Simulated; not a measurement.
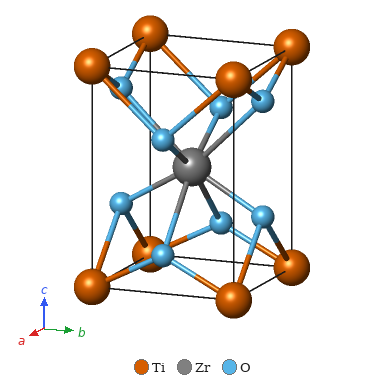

System: ZrTiO₄, space group P-4m2 (No. 115) (cell built by us, not taken from a database). The picture shows the cell.

Starting cell:
```xyz
6
Lattice="3.4790 0.0000 0.0000 0.0000 3.4790 0.0000 0.0000 0.0000 5.1517" Properties=species:S:1:pos:R:3 pbc="T T T"
Ti    0.0000    0.0000    0.0000
Zr    1.7395    1.7395    2.5759
O     1.7395    0.0000    1.5659
O     1.7395    0.0000    4.2653
O     0.0000    1.7395    3.5858
O     0.0000    1.7395    0.8865
```

How it was computed, with an electronic-structure code: Born effective charges by linear response at the zone centre, in units of the proton charge, Cartesian axes of the given cell; DFT, PBEsol, plane waves, PAW. Level: PBEsol, no spin polarisation.

| setting | value |
| --- | --- |
| periodic directions | 3 |
| potentials | PAW |
| wave cutoff | 420 eV |
| k mesh | 6×6×4 |

What does the calculation give for the mean Born effective charge of each atom? The cases: Ti; Zr; O 1; O 2; O 3; O 4.

The largest in size is that of Ti, 5.82 e, and the charges add up to 0.00 e. Ti is the most anisotropic: its diagonal components run from 3.87 to 6.79 e.

```tsv
atom	mean Born effective charge (e)	Born charge xx (e)	Born charge zz (e)
Ti	5.82	6.789	3.872
Zr	5.51	5.645	5.241
O 1	-2.85	-2.085	-2.466
O 2	-2.82	-4.579	-2.090
O 3	-2.85	-3.986	-2.466
O 4	-2.82	-1.784	-2.090
```

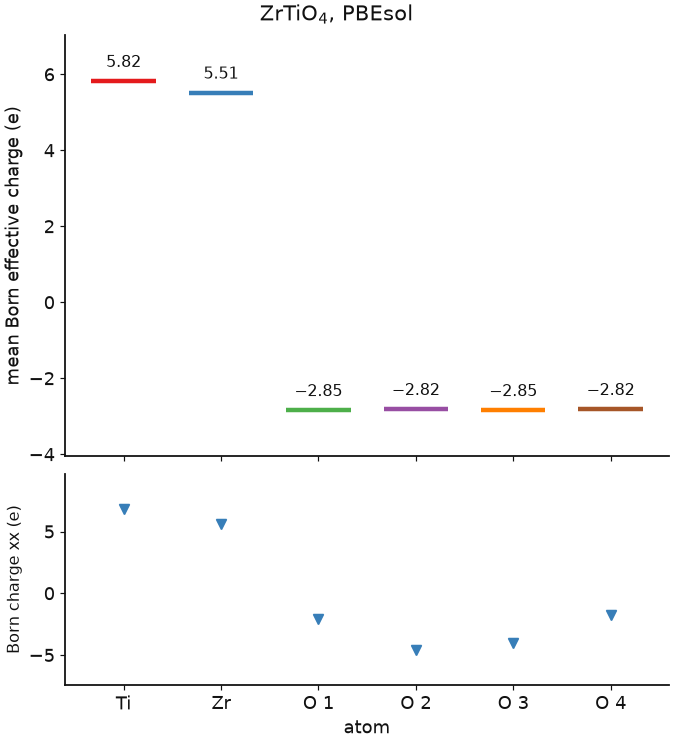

Run time: the PBEsol phonon run behind this took 62 s of wall time on 4 threads of Arm Neoverse V1, with a peak memory of 0.96 GiB. Command: `dft run input.yaml --threads 4 --pin off --max-ram 6451MiB --backend cpu --events-out ev --progress --plain --runs-dir out`. The host was shared, and the program was a development build.
